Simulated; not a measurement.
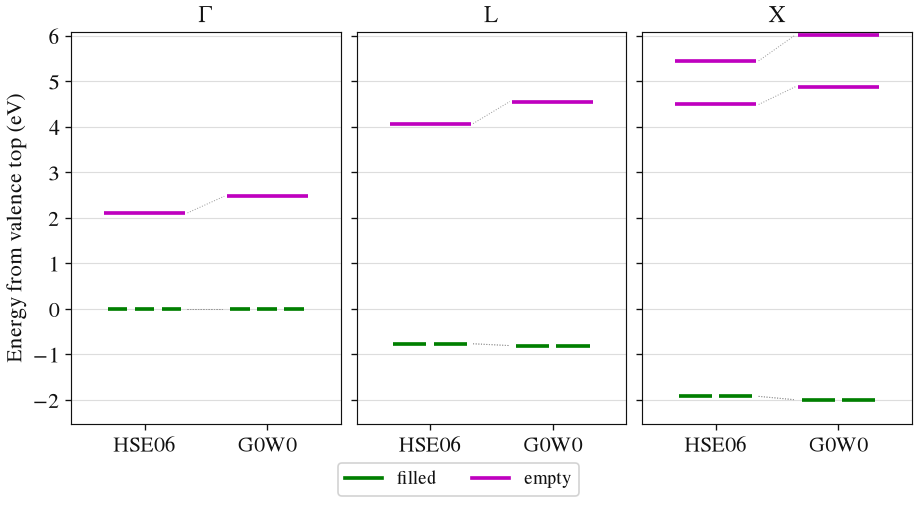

Levels at Γ, L and X in HSE06 and in G0W0, each set counted from its own valence top. Degenerate partners of corrected states are drawn at the same energy.

System: zincblende CdS, space group F-43m (No. 216), 2 atoms in the primitive cell, relaxed with r2SCAN; cubic a = 5.878 Å. Starting point: HSE06, built-in PAW set, no spin polarisation, no spin-orbit coupling, 6×6×6 k mesh, 420 eV cutoff, fixed occupations. Many-body step: G0W0 with empty bands 278, screening cutoff 180 eV and frequency treatment contour deformation.

**By how much does the gap open?**

Over the k points that were corrected, the smallest gap goes from 2.11 eV in HSE06 (direct at Γ) to 2.47 eV in G0W0 (direct at Γ), a change of +0.36 eV (+17 %).

**Is the correction a rigid shift of the empty levels?**

Counted from the valence top, the lowest empty level moves by +0.36 eV at Γ, +0.49 eV at L and +0.39 eV at X; over the 7 points that were corrected the shifts run from +0.36 to +0.49 eV: a spread of 0.13 eV on a mean of 0.42 eV, so one scissor shift describes this level only roughly. Only two empty levels a point were corrected, so a higher one could drop under them.

**What are the quasiparticle weights at the band edges?**

The quasiparticle weight (renormalisation factor) lies between 0.77 and 0.83 for the top filled and first empty levels.

| k point | HSE06 direct gap (eV) | G0W0 direct gap (eV) |
| --- | --- | --- |
| Γ | 2.11 | 2.47 |
| L | 4.84 | 5.36 |
| X | 6.41 | 6.88 |

The filled d shell of Cd makes GW gaps converge slowly, so they lie under their value at the basis limit. The k mesh is thin for GW. The PAW data sets were made with another functional. The usual form of CdS is wurtzite, though both occur. Bands, cutoffs and mesh are finite, so these values aren't at the basis limit.

Cost: a run of the calculation behind this (2 atoms in its input) took 45 s (wall time) on one NVIDIA H100 GPU, with 2 threads of AMD EPYC 7R13 (Zen 3). The host was shared with other jobs. The program was a development build.
